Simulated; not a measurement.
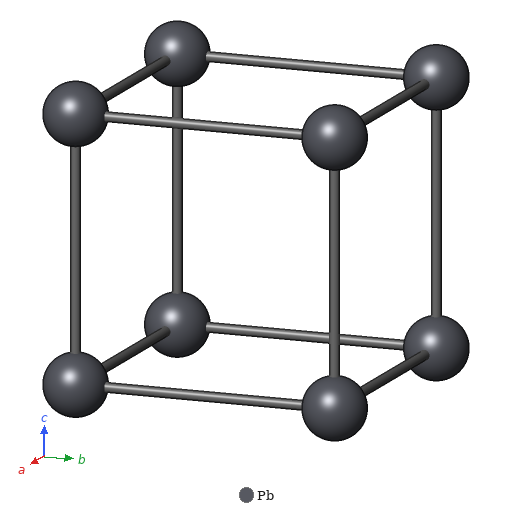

System: Pb, space group Pm-3m (No. 221). The picture shows the conventional cell.

The given structure:
```yaml
crystal:
  lattice:
    - [3.28479, 0.00000, 0.00000]
    - [0.00000, 3.28479, 0.00000]
    - [0.00000, 0.00000, 3.28479]
  atoms:
    - { symbol: Pb, position: [0.00000, 0.00000, 0.00000] }
```

One of the inputs:
```
crystal:
  lattice:
    - [3.2403910505, 0.0, 0.0]
    - [0.0, 3.2403910505, 0.0]
    - [0.0, 0.0, 3.2403910505]
  atoms:
    - { symbol: Pb, position: [0.0, 0.0, 0.0] }
hamiltonian:
  xc: revpbe
  pseudopotentials:
    kind: paw
    paw:
      Pb: "pseudopotentials/Pb.paw"
basis:
  ecutwfc: 420
  fft_grid_basis: typed
kpoints:
  mp_grid: { grid: [11, 11, 11], shift: [0, 0, 0] }
magnetization:
  spin_polarized: false
scf:
  occupations: { method: fermi_dirac, width: 0.1 }
  lower_state_search: "off"
output:
  stress: true
```

How it was computed, with an electronic-structure code: plane-wave DFT, scalar-relativistic PAW made under PBE with cores redone for the functional, no dispersion; the given relaxed cell is scaled uniformly, energy at zero smearing counts from the unscaled cell, pressure at the given Fermi-Dirac smearing is positive in compression. Level: revPBE, no spin polarisation.

- wave cutoff: 420 eV
- smearing width: 0.1 eV
- k mesh: 11×11×11

V(given) is 35.44 Å³/atom.

Predict the energy change per atom and pressure against V/V(given). The V/V(given) takes the values 0.88, 0.92, 0.96, 1.00, 1.04, 1.08, 1.12.

A third-order Birch–Murnaghan fit gives V0 = 35.46 Å³/atom, B0 = 32.1 GPa and B′ = 4.9. The energy change per atom is 66.20 meV at V/V(given) 0.88 and 40.56 meV at 1.12; the lowest computed point is at V/V(given) 1.00 (0.00 meV). The pressure falls from 5.71 GPa at V/V(given) 0.88 to −2.68 GPa at 1.12, and changes sign near 1.00.

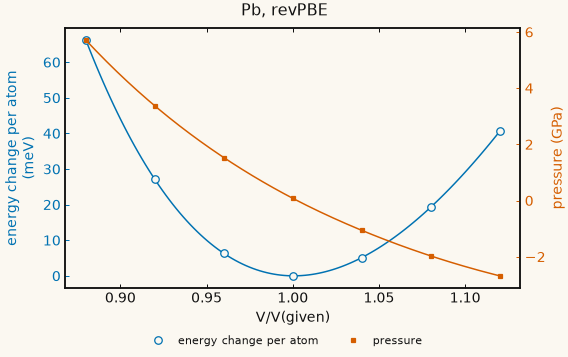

Timing: 7 timed runs behind this (revPBE equation of state) needed 0.61 to 0.87 s of wall time each (median 0.63 s), on 2 threads of Arm Neoverse V2. The hosts were shared, so the times are rough. The program was a development build.
